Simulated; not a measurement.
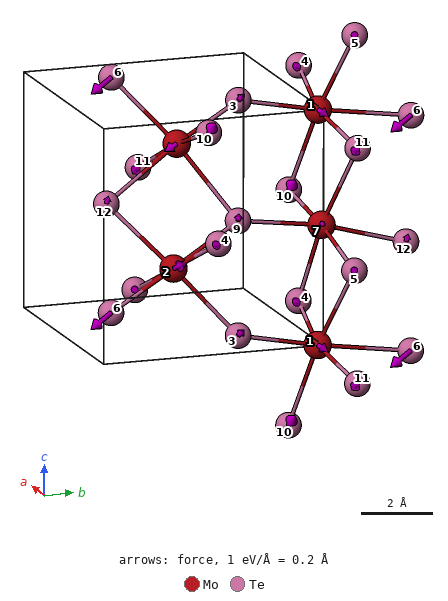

Starting geometry of solid Te$_{2}$Mo (built on the rutile type) with the computed forces as purple arrows. A ball-and-stick model of the cell of the calculation, reduced to other axes, seen from a free direction. Lengths and directions refer to the drawn axes.

Case: shaken.

The calculation used DFT, PBEsol, plane waves, PAW.

The input:
```yaml
crystal:
  lattice:
    - [6.6994475572, -0.0292391729, -0.003949857]
    - [-0.0292391729, 6.6544160352, 0.092817587]
    - [-0.0040996714, 0.0963380726, 6.9081654016]
  atoms:
    - { symbol: Mo, position: [0.0223619967, 0.0095494828, 0.0004389562] }
    - { symbol: Mo, position: [0.4905368393, 0.5269142768, 0.2381637173] }
    - { symbol: Te, position: [0.285837752, 0.2805241898, -0.0040715761] }
    - { symbol: Te, position: [0.1911730897, 0.7881570707, 0.2555605346] }
    - { symbol: Te, position: [0.7767272091, 0.225010185, 0.2436433825] }
    - { symbol: Te, position: [0.7076765805, 0.7102023437, 0.0233015775] }
    - { symbol: Mo, position: [0.0061740203, 0.0069922424, 0.5104396793] }
    - { symbol: Mo, position: [0.4885721989, 0.4935020573, 0.7763738805] }
    - { symbol: Te, position: [0.28206125, 0.2934283429, 0.4804075433] }
    - { symbol: Te, position: [0.2418366449, 0.7698379866, 0.7358324762] }
    - { symbol: Te, position: [0.7627094466, 0.2250839793, 0.7629562705] }
    - { symbol: Te, position: [0.7318167508, 0.7044465408, 0.4894657559] }
kpoints:
  mp_grid: { grid: [4, 4, 4] }
hamiltonian:
  xc: pbesol
scf:
  occupations: { method: fermi_dirac, width: 0.05 }
relax:
  f_tol: 0.01
  cell: {}
  max_steps: 120
```

Question: Is this structure relaxed? If not, where do the atoms go?

Answer: It isn't relaxed: the largest force vector, on Te6, is 4.35 eV/Å. The final displacements have little in common with the starting forces (cosine between the two patterns 0.21). The largest move relative to the cell is that of Te4, 0.83 Å along [1 −2 0]. Largest moves by element: Te 0.83 Å, Mo 0.20 Å. The drawn cell changes as follows: a 6.655 → 6.759 Å (+1.6 %), b 6.700 → 5.966 Å (−10.9 %), c 6.909 → 6.876 Å (−0.5 %), β 88.4° → 90.0°, γ 89.5° → 90.0°; the volume changes by −9.9 %. Near-neighbour distances that change, for instance: Te4–Te5 4.862 → 3.035 Å, Te3–Te6 4.842 → 3.035 Å, Te10–Te11 4.608 → 3.035 Å, Mo2–Te6 2.383 → 2.697 Å. Among the angles between lasting bonds that change: Mo7–Te10–Mo8 151.1° → 128.6°, Mo2–Te9–Mo7 145.2° → 128.6°, Mo7–Te11–Mo8 144.0° → 128.6°. The space group (tolerance 0.01 Å) goes from P1 (No. 1) to Pnnm (No. 58). After 13 accepted moves (15 points after the start) the energy has fallen by 356 meV per atom. The largest force component goes from 2.9 to 0.0038 eV/Å. Pressure: 2.27 GPa at the start and 0.00 GPa at the end. The line search rejected the trial step at point 12 of the run, counted from 0. The SCF was repeated once at an unchanged geometry on a basis and grid sized afresh for the cell, which shifted the energy by 0.4 meV per atom at most. Cost: 3.3 min on 1 × NVIDIA H100 80GB HBM3 with 2 threads of AMD EPYC 7R13 Processor (Zen 3) (shared host), peak memory 1.2 GiB.
